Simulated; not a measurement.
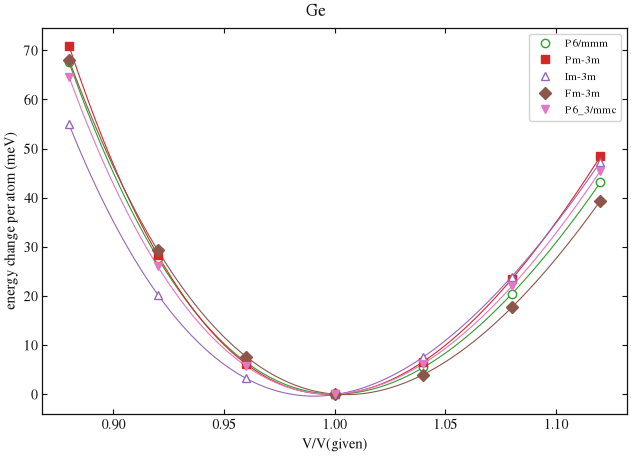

Energy change per atom against V/V(given), with one curve for each structure, for Ge. Each energy curve has its own zero, so the curves don't rank the structures.

Settings that differ: P6/mmm: k mesh 8×8×13; Pm-3m: k mesh 13×13×13; Im-3m: k mesh 15×15×15; Fm-3m: k mesh 14×14×14; P6_3/mmc: k mesh 13×13×4; V(given) differs: P6/mmm 19.87 Å³/atom, Pm-3m 20.49 Å³/atom, Im-3m 19.83 Å³/atom, Fm-3m 20.07 Å³/atom, P6_3/mmc 20.02 Å³/atom.

The fitted equilibrium volumes, smallest first, are Im-3m 19.65, P6/mmm 19.87, P6_3/mmc 19.97, Fm-3m 20.18, Pm-3m 20.45 Å³/atom. The fitted bulk moduli, smallest first, are Fm-3m 56.9, Im-3m 57.6, P6_3/mmc 59.6, P6/mmm 59.6, Pm-3m 62.9 GPa.

Computed with an electronic-structure code: plane-wave DFT, scalar-relativistic PAW made under PBE with cores redone for the functional, no dispersion; the given relaxed cell is scaled uniformly, energy at zero smearing counts from the unscaled cell, pressure at the given Fermi-Dirac smearing is positive in compression. Level: RPBE, no spin polarisation.

```tsv
setting	value
wave cutoff	420 eV
smearing width	0.1 eV
```

Input of one of the runs behind the figure:
```
crystal:
  lattice:
    - [-1.6822117685, 1.6822117685, 1.6822117685]
    - [1.6822117685, -1.6822117685, 1.6822117685]
    - [1.6822117685, 1.6822117685, -1.6822117685]
  atoms:
    - { symbol: Ge, position: [0.0, 0.0, 0.0] }
hamiltonian:
  xc: rpbe
  pseudopotentials:
    kind: paw
    paw:
      Ge: "pseudopotentials/Ge.paw"
basis:
  ecutwfc: 420
  fft_grid_basis: typed
kpoints:
  mp_grid: { grid: [15, 15, 15], shift: [0, 0, 0] }
magnetization:
  spin_polarized: false
scf:
  occupations: { method: fermi_dirac, width: 0.1 }
  lower_state_search: "off"
output:
  stress: true
```

Cost: 35 timed runs behind this (RPBE equation of state) took 0.64 to 6.6 s of wall time each (median 1 s), on 2 threads of Arm Neoverse V1 or Arm Neoverse V2 (where recorded). Some hosts were shared, so the times are rough. The program was a development build.
